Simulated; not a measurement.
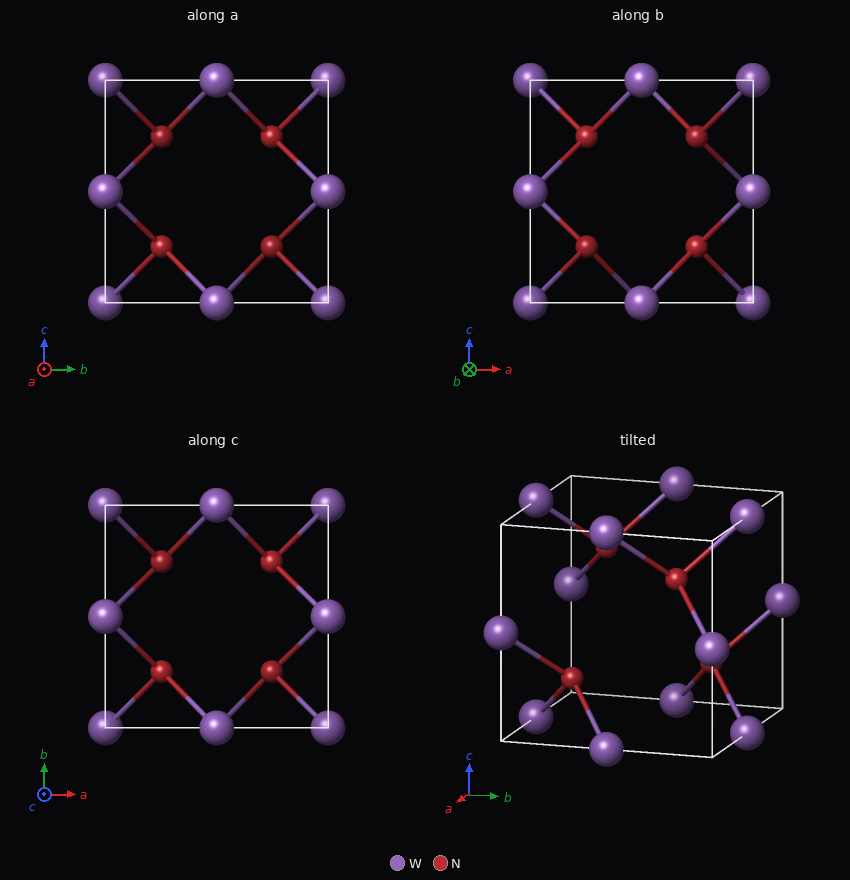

Shown here is a ball-and-stick view of the crystal, taken along the a axis, along the b axis, along the c axis and slightly off an axis. The conventional unit cell is drawn as a box.

Lattice parameters: a = 4.532 Å, b = 4.532 Å, c = 4.532 Å, α = 90.00°, β = 90.00°, γ = 90.00°. Put a along x and b in the xy plane.

**Reconstruct the structure as a POSCAR file, with free fractional coordinates to two decimals.**

```
W N
1.0
     4.532    0.000    0.000
     0.000    4.532    0.000
     0.000    0.000    4.532
W N
3 4
Direct
  0.00 0.00 0.50
  0.50 0.00 0.00
  0.00 0.50 0.00
  0.25 0.75 0.25
  0.75 0.25 0.25
  0.25 0.25 0.75
  0.75 0.75 0.75
```

Provenance: a structure type filled with these elements by a generator (whether the compound takes this form wasn't checked). What is shown is the relaxed result from the program, DFT PBE, scalar-relativistic, plane waves, PAW.

Time and hardware: the PBE cell relaxation behind this (7 atoms in its input) took 56 s on one thread of Arm Neoverse V2, with a peak memory of 0.37 GiB. The host was shared with other jobs. The program was a development build.
